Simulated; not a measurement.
**Geometry relaxation of BeS (part 2 of 2)**

BeS (Fm-3m, 2 atoms in the cell); DFT, PBE, PAW with the program's default frozen-core files, scalar-relativistic, no spin polarisation; cutoff 420 eV, 16×16×16 k-mesh, Fermi–Dirac smearing of 0.08 eV. The structure was built on a prototype by a generator; it need not be a known phase. It belongs to a series of runs on one base structure; here: cell relaxed at zero pressure.

Geometry of the input (Å; fractional positions):
```
0.0000  2.1544  2.1544
2.1544  0.0000  2.1544
2.1544  2.1544  0.0000
Be 0.0000  0.0000  0.0000
S  0.5000  0.5000  0.5000
```

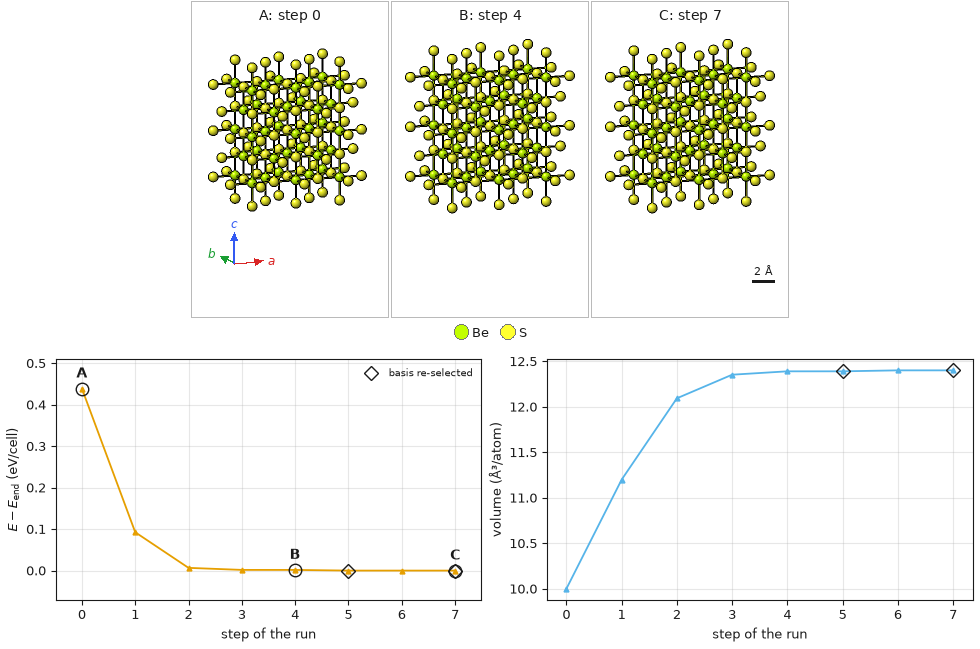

Fig. 1: Frames of the relaxation (ball-and-stick view of the cell 4 times as large as that of the calculation, set on its symmetry axes, repeated 2 × 1 × 2, with bonded neighbours outside it, seen slightly off an axis) above the curves, on which the letters mark them (the first geometry is step 0 here and step 1 in the log).

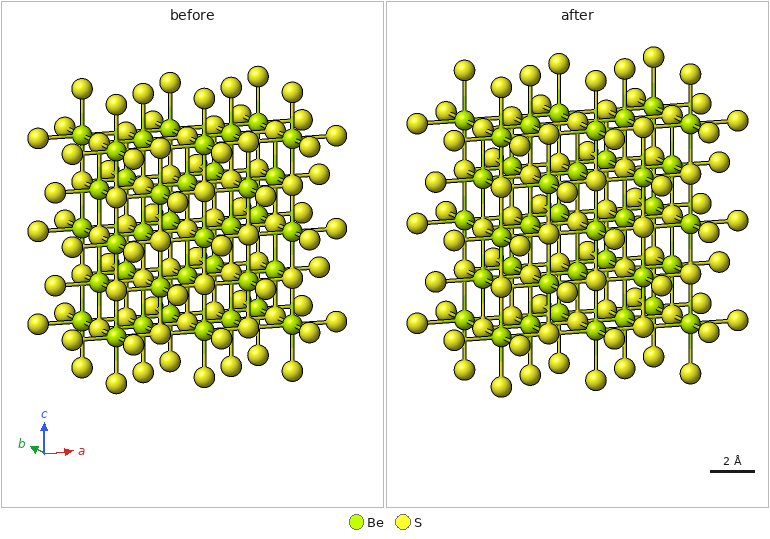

Fig. 2: Before (left) and after (right) the relaxation, at one scale (ball-and-stick view of the cell 4 times as large as that of the calculation, set on its symmetry axes, repeated 2 × 1 × 2, with bonded neighbours outside it, seen slightly off an axis). The atoms keep their places relative to the cell (all moves are under 0.005 Å). Cell: a = b = c 4.309 → 4.629 Å (+7.4 %). Volume +24.0 %. Distances before and after: Be1–S2 2.154 → 2.315 Å. The space group stays Fm-3m (No. 225). Over 5 geometry steps the energy falls by 0.439 eV per cell of the calculation. All forces vanish by symmetry, so only the cell relaxes. Pressure: 34.78 GPa at the start and 0.00 GPa at the end. The energy change given includes the shifts at the re-selections in mid-walk, which come without any move. A last SCF at the same geometry on a re-selected plane-wave basis shifts the energy by next to nothing (0.0 meV per cell of the calculation). (Atoms are counted from 1 in the order of the input.)

```
basis re-selected at this cell: Δ(F+E_penalty+E_count) = -1.656e-6 eV, ΔP = -0.000 GPa vs the last step (what re-selecting the basis moved, of the pressure what is left beyond the Pulay correction that the steps carried, after the strain that the cell walked since its last selection, with what the two solves' SCF thresholds leave and, on support functions, any second-order correction that the steps lacked; it is no measure of the basis error at this ecutwfc). This SCF's stress stands 7.33e-4 GPa from its target on what of the cell is left free (relax.cell.stress_tol is 5.00e-2 GPa) and its largest allowed force component is 6.11e-30 eV/Å (relax.f_tol is 5.00e-3 eV/Å): within both
SCF converged after 4 iterations
Free energy (F): -995.840639 eV
Harris-Foulkes:  -995.840639 eV  (|F-HF|=2.05e-12)
Internal energy: -995.840610 eV  (E = F + TS)
E sigma→0 (E₀):  -995.840625 eV
Entropy (-TS):   -0.000028 eV (-0.014 meV/atom)
Fermi energy:    8.549894 eV
--- Per-component energies (eV) ---
  E_band       = 17.332138
  E_kinetic    = 127.424612
  E_local      = -78.174752  (includes V_loc(G=0)·N_el)
  E_nonlocal   = 32.225310
  E_hartree    = 25.395141
  E_xc         = -117.164707
  E_vxc        = -108.765947  (∫ρ·V_xc dr)
  E_paw        = -659.639325  (= ΣΔE_a)
  E_vpaw       = -6.167366  (= ΣTr[D̂ρ^β])
  E_aug_tail   = 0.000001  (compensation charges beyond the density's cutoff)
  E_ewald      = -325.906891
  E_smearing   = -0.000028  (= −TS)
  E_closure    = 0.000000  (closes the sum)
  Σ components = -995.840639   (vs F -995.840639, Δ=0.00e0)
--- Forces (eV/Å), atoms counted from 1 ---
  atom   1  Be     0.00000000    -0.00000000    -0.00000000
  atom   2  S     -0.00000000     0.00000000     0.00000000
  max |Σ_I F_I| component: 1.09e-29 eV/Å
--- Stress (GPa, compression-positive) ---
        0.000733       0.000000      -0.000000
        0.000000       0.000733      -0.000000
       -0.000000      -0.000000       0.000733
  P = ⅓ Tr σ = 0.0007 GPa (0.007 kbar)
--- Band table (eV; the first three rows and the last of 145) ---
  k-point 0: bands = ["-7.1403", "7.6775", "7.6775", "7.6775", "13.2994", "16.7233", "16.7233", "16.7233"]
  k-point 1: bands = ["-7.0822", "7.2856", "7.6599", "7.6599", "13.5078", "16.4633", "16.6323", "16.6323"]
  k-point 2: bands = ["-6.9100", "6.3265", "7.6142", "7.6142", "13.7462", "15.6950", "15.6950", "16.3678"]
  k-point 144: bands = ["-3.7917", "2.5410", "2.5410", "4.0242", "12.8887", "13.4967", "17.2188", "17.2188"]
--- Relaxed structure (6 steps of the walk, 6 accepted, 2 SCFs on fresh bases) ---
  F+E_penalty+E_count = -995.84063883 eV   max|allowed force component| = 6.114e-30 eV/Å   (the final SCF, on the basis selected at the relaxed cell)
  cell:  # Å, volume = 24.8014 Å³
    - [2.675070893190238e-34, 2.3146319029816236, 2.314631902981623]
    - [2.3146319029816236, -1.6432575382008332e-33, 2.314631902981623]
    - [2.3146319029816236, 2.3146319029816236, 8.407363854277723e-34]
  atoms:
    - { symbol: Be, position: [-2.6073176862598414e-35, 1.8623697758997757e-35, 3.9109765293897124e-35] }
    - { symbol: S, position: [0.5, 0.5, 0.5000000000000002] }
```

**File v_z.tsv**
```
# z_ang	v_es[eV]	v_tot[eV]
# format = dft-planar-average/11
# xc	pbe
# density_cutoff_ev	1680
# datasets	Be=:simpson_from_first_knot:soft	S=:simpson_from_first_knot:soft
# lattice	0.000000000	2.314631903	2.314631903
# lattice	2.314631903	-0.000000000	2.314631903
# lattice	2.314631903	2.314631903	0.000000000
# sites	2
# site	4	0.000000000	0.000000000	-0.000000000
# site	16	2.314631903	2.314631903	2.314631903
0.000000	2.717857e0	-6.737992e0
0.136391	2.906261e0	-6.577842e0
0.272782	3.403219e0	-6.164346e0
0.409173	4.040234e0	-5.664397e0
0.545564	4.580856e0	-5.350403e0
0.681955	4.715322e0	-5.570584e0
0.818346	4.241060e0	-6.452520e0
0.954737	3.264792e0	-7.790281e0
1.091128	2.223025e0	-9.178543e0
1.227519	1.464642e0	-1.031602e1
1.363910	1.022566e0	-1.111076e1
1.500301	8.120916e-1	-1.156430e1
1.636692	7.499329e-1	-1.171313e1
1.773083	8.120916e-1	-1.156430e1
1.909474	1.022566e0	-1.111076e1
2.045865	1.464642e0	-1.031602e1
2.182256	2.223025e0	-9.178543e0
2.318647	3.264792e0	-7.790281e0
2.455038	4.241060e0	-6.452520e0
2.591429	4.715322e0	-5.570584e0
2.727820	4.580856e0	-5.350403e0
2.864211	4.040234e0	-5.664397e0
3.000602	3.403219e0	-6.164346e0
3.136993	2.906261e0	-6.577842e0
```

**Trajectory as extended XYZ (Å, eV, eV/Å), 8 frames, from step=1 to step=8**
```
2
Lattice="0.0000 2.1544 2.1544 2.1544 0.0000 2.1544 2.1544 2.1544 0.0000" Properties=species:S:1:pos:R:3:forces:R:3 step=1 energy=-995.40175 pressure_GPa=34.78
Be    0.0000    0.0000    0.0000    0.0000   0.0000   0.0000
S     2.1544    2.1544    2.1544    0.0000   0.0000   0.0000
2
Lattice="0.0000 2.2373 2.2373 2.2373 0.0000 2.2373 2.2373 2.2373 0.0000" Properties=species:S:1:pos:R:3:forces:R:3 step=2 energy=-995.74814 pressure_GPa=13.28
Be    0.0000    0.0000    0.0000    0.0000   0.0000   0.0000
S     2.2373    2.2373    2.2373    0.0000   0.0000   0.0000
2
Lattice="0.0000 2.2954 2.2954 2.2954 0.0000 2.2954 2.2954 2.2954 0.0000" Properties=species:S:1:pos:R:3:forces:R:3 step=3 energy=-995.83406 pressure_GPa=2.77
Be    0.0000    0.0000    0.0000    0.0000   0.0000   0.0000
S     2.2954    2.2954    2.2954    0.0000   0.0000   0.0000
2
Lattice="0.0000 2.3117 2.3117 2.3117 0.0000 2.3117 2.3117 2.3117 0.0000" Properties=species:S:1:pos:R:3:forces:R:3 step=4 energy=-995.83897 pressure_GPa=0.34
Be    0.0000    0.0000    0.0000    0.0000   0.0000   0.0000
S     2.3117    2.3117    2.3117    0.0000   0.0000   0.0000
2
Lattice="0.0000 2.3140 2.3140 2.3140 0.0000 2.3140 2.3140 2.3140 0.0000" Properties=species:S:1:pos:R:3:forces:R:3 step=5 energy=-995.83904 pressure_GPa=0.01
Be    0.0000    0.0000    0.0000    0.0000   0.0000   0.0000
S     2.3140    2.3140    2.3140    0.0000   0.0000   0.0000
2
Lattice="0.0000 2.3140 2.3140 2.3140 0.0000 2.3140 2.3140 2.3140 0.0000" Properties=species:S:1:pos:R:3:forces:R:3 step=6 energy=-995.84063 pressure_GPa=0.09
Be    0.0000    0.0000    0.0000    0.0000   0.0000   0.0000
S     2.3140    2.3140    2.3140    0.0000   0.0000   0.0000
2
Lattice="0.0000 2.3146 2.3146 2.3146 0.0000 2.3146 2.3146 2.3146 0.0000" Properties=species:S:1:pos:R:3:forces:R:3 step=7 energy=-995.84064 pressure_GPa=0.00
Be    0.0000    0.0000    0.0000    0.0000   0.0000   0.0000
S     2.3146    2.3146    2.3146    0.0000   0.0000   0.0000
2
Lattice="0.0000 2.3146 2.3146 2.3146 0.0000 2.3146 2.3146 2.3146 0.0000" Properties=species:S:1:pos:R:3:forces:R:3 step=8 energy=-995.84064 pressure_GPa=0.00
Be    0.0000    0.0000    0.0000    0.0000   0.0000   0.0000
S     2.3146    2.3146    2.3146    0.0000   0.0000   0.0000
```

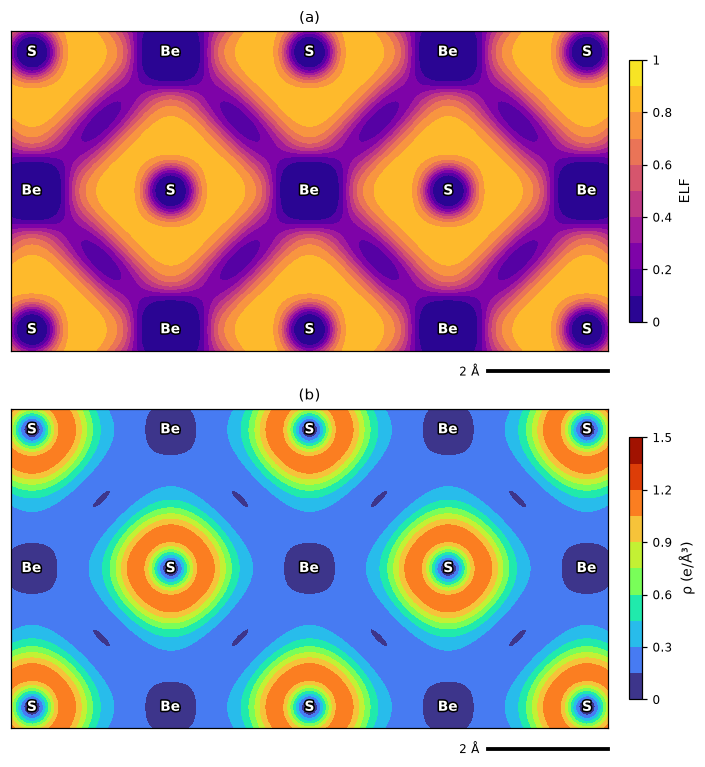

Fig. 3: (a) ELF; (b) valence pseudo-density on the (100) plane of the conventional cell. Atoms in the plane: Be and S. Be–S (2.31 Å): the density is about 0.43 e/Å³ at the midpoint; the ELF is about 0.85 at the midpoint. Away from the nuclei the density in this plane falls to 0.15 e/Å³ at its lowest. In a PAW calculation such maps are meaningful between the atoms, not at the nuclei.

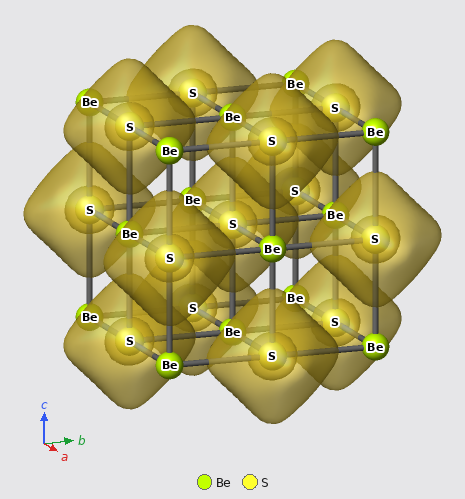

Fig. 4: Isosurface of the ELF at 0.65 (yellow), seen slightly off an axis. Core shells and regions of very low density are left out. Sticks mark near contacts. The outline is the cell set on symmetry axes. Profiles from the grid: Be–S (2.31 Å): the ELF is about 0.85 at the midpoint.

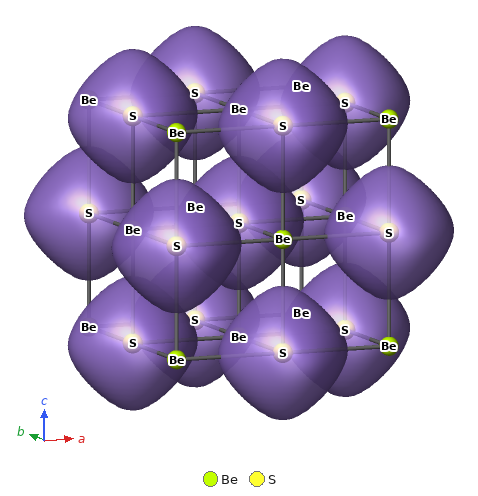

Fig. 5: Isosurface of the valence pseudo-density at 0.3 e/Å³ (purple), seen slightly off an axis. Sticks mark near contacts. The outline is the cell set on symmetry axes. At this value the density breaks into separate islands; it holds about 65 % of the electrons treated as valence. It is pinched off along the Be–S (2.31 Å) contacts. On the grid the lowest density along these lines, outside the cores, is 0.25 e/Å³ (Be–S, 2.31 Å).

**Results in brief**

- outcome: converged
- space group (tolerance 0.01 Å): Fm-3m (225)
- electrons treated: 8
- free energy: −995.8406 eV
- Fermi energy: 8.550 eV
- pressure: 0.00 GPa
- final volume: 24.80 Å³
- largest force (length of the vector) at the end: under 0.001 eV/Å
- final cell: a = 3.273 Å, b = 3.273 Å, c = 3.273 Å, α = 60.00°, β = 60.00°, γ = 60.00°
- hardware: 1 thread of Intel Xeon @ 2.50GHz (Skylake/Cascade Lake), 32 GiB of memory available, shared host
- wall time: 13 s
- peak memory: 0.39 GiB
